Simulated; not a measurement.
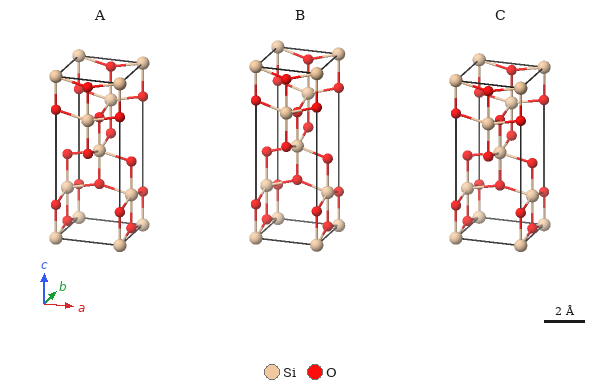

3 geometries from one relaxation of solid SiO2 (a generated structure, set up in I4_1/amd) (coarse preliminary run), in shuffled order. The picture is a ball-and-stick view of the conventional cell (2 times the calculation's cell), seen slightly off an axis. Lengths and directions refer to the drawn axes.

Theory: DFT PBE, scalar-relativistic, plane waves, PAW. (plane-wave cutoff 420 eV; k-point mesh 8 × 8 × 8; occupations gaussian; smearing width 0.1 eV; no spin polarisation; cell and atoms relaxed; force threshold 0.04 eV/Å; at most 70 steps)

> Put them in the order of the run, from the start to the converged end.

B, A, C. They are steps 0, 2, 8, at +125 meV per atom, +13.4 meV per atom relative to the last. The energy falls by 125 meV per atom in 6 accepted moves (8 points after the start). Largest force component: 1.2 eV/Å at the start, 0.0013 eV/Å at the end. Pressure: 19.78 GPa at the start and 0.04 GPa at the end. The SCF was repeated twice at an unchanged geometry on a basis and grid sized afresh for the cell, which shifted the energy by 8.2 meV per atom at most. The largest moves relative to the cell, 0.089 Å, are those of O atoms. Si stays in place. The volume changes by +4.0 %, with a = b 3.312 → 3.527 Å (+6.5 %), c 9.284 → 8.521 Å (−8.2 %). Among the contacts that change: O–Si 1.727 → 1.800 Å, O–Si 1.832 → 1.771 Å. Among the angles between lasting bonds that change: O–Si–O 147.1° → 157.0°, Si–O–Si 147.1° → 157.0°, O–Si–O 106.4° → 101.5°. The space group stays I4_1/amd (No. 141).

Timing: the PBE cell relaxation behind this (6 atoms in its input) took 37 s on one thread of Intel Xeon Platinum 8259CL (Skylake/Cascade Lake), with a peak memory of 0.41 GiB. Command: `dft run input.yaml --threads 1 --pin off --max-ram 2560MiB --backend cpu --events-out ev --progress --plain --runs-dir out`. The host was shared, so the time is rough. The program was a development build.
